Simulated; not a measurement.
```
CELL_PARAMETERS angstrom
4.00294 0.00000 0.00000
0.00000 4.00294 0.00000
0.00000 0.00000 4.00294
ATOMIC_POSITIONS crystal
Bi 0.50000 0.50000 0.50000
S 0.00000 0.00000 0.00000
```

Space group Pm-3m; a generated structure, not necessarily the stable one; computed pressure about −11 GPa in this cell.

Level of theory: Kohn-Sham DFT of a periodic cell, PBE, built-in PAW.

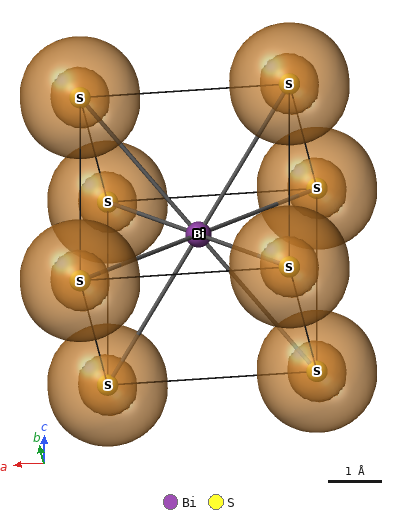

BiS. Isosurface of the ELF at 0.75 (orange), seen at an oblique angle. Core shells and regions of very low density are left out. Sticks mark near contacts.

Core electrons are frozen (PAW), and the valence fields are smoothed inside the atomic spheres.

What do the ELF domains correspond to?

Answer. The surface consists of one region wrapped around S (its valence shell), counted in one cell of 2 atoms. Regions shared between cells count once.

Values along some short contacts:
Bi–S (3.47 Å): the ELF is about 0.20 at the midpoint (no shared electron pair shows on this line).

The PBE single point behind this (2 atoms in its input) took 0.39 s of wall time on 2 threads of AMD EPYC 9R45 (Zen 5), with a peak memory of 0.36 GiB. The host was shared, so the time is rough. The program was a development build.
